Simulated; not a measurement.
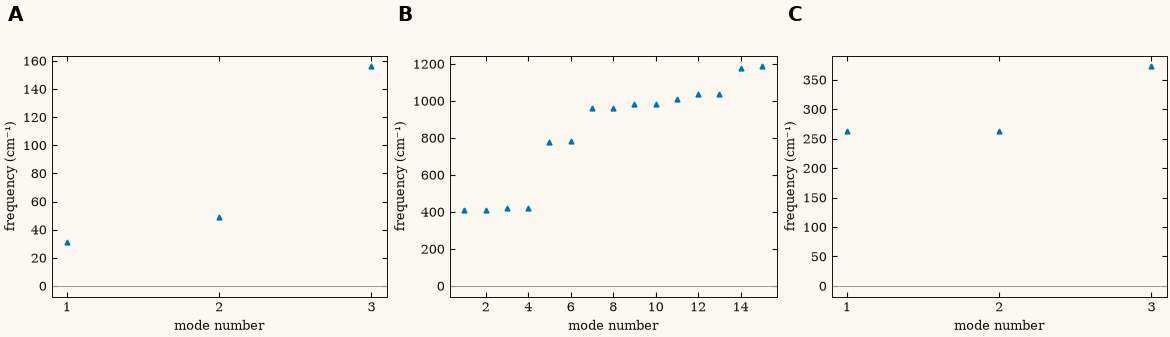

Each panel shows the zone-centre optical phonon frequencies (the three acoustic modes are left out) for one of these solids: BN, R3m (No. 160), 6.0 Å³/atom; Ga, C2/c (No. 15), 19.3 Å³/atom; P, R-3m (No. 166), 16.1 Å³/atom.

How it was computed, with an electronic-structure code: harmonic phonon frequencies at the zone centre with atoms at rest in the given cell, without the long-range term of polar modes, the three translations left out, imaginary frequencies are negative; plane waves with PAW datasets, Γ-centred k mesh. Level: PBE, no spin polarisation.

Match the panels to the solids.

A is Ga (modes from 31.0 to 156.0 cm⁻¹); B is BN (modes from 412.1 to 1186.0 cm⁻¹); C is P (modes from 262.7 to 372.5 cm⁻¹).

For Ga, limits of the calculation: metal sensitive to the k mesh.

For P, limits of the calculation: metal sensitive to the k mesh.

Time and hardware: 3 timed runs behind this (PBE phonon) took 2.6 to 15 min of wall time each, on one thread of Arm Neoverse V1 or Arm Neoverse V2. The hosts were shared, and the program was a development build.
